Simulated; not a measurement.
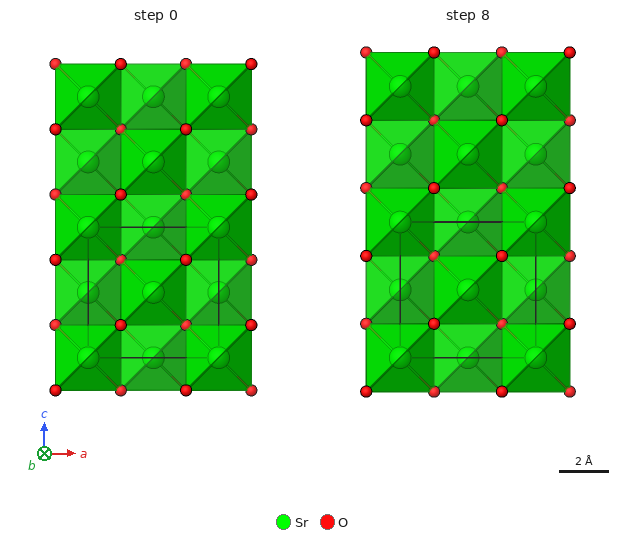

The structure of crystalline SrO (a generated structure, set up in F-43m) before (left) and after (right) a relaxation, at one scale.

Style: polyhedral. Shown: the conventional cell (4 times the calculation's cell), repeated 1 × 1 × 2 with one cell outlined, along the b axis. Lengths and directions refer to the drawn axes.

Case: cell and atoms relaxed from a first guess.

The calculation used DFT, PBE, PAW with the program's default frozen-core files, scalar-relativistic.

The input:
```yaml
crystal:
  lattice:
    - [0.0, 2.6999446373, 2.6999446373]
    - [2.6999446373, 0.0, 2.6999446373]
    - [2.6999446373, 2.6999446373, 0.0]
  atoms:
    - { symbol: Sr, position: [0.0, 0.0, 0.0] }
    - { symbol: O, position: [0.25, 0.25, 0.25] }
kpoints:
  mp_grid: { grid: [11, 11, 11] }
scf:
  occupations: { method: fermi_dirac, width: 0.03 }
hamiltonian:
  xc: pbe
  pseudopotentials: { kind: paw }
output:
  forces: true
  stress: true
relax:
  f_tol: 0.005
  max_steps: 80
  cell: {}
```

> Summarise the run.

The atoms keep their places relative to the cell (all moves are under 0.005 Å). The volume changes by +12.3 %, with a = b = c 5.400 → 5.613 Å (+3.9 %). Among the contacts that change: Sr1–O2 2.338 → 2.431 Å. The space group stays F-43m (No. 216). After 5 accepted moves (8 points after the start) the energy has fallen by 61.3 meV per atom. All forces vanish by symmetry, so only the cell relaxes. The pressure goes from 8.94 to 0.00 GPa. The SCF was repeated 3 times at an unchanged geometry on a basis and grid sized afresh for the cell, which shifted the energy by 7.2 meV per atom at most.

Cost: the run behind this (2 atoms in its input) took 20 s of wall time on one thread (processor not recorded). The program was a development build.
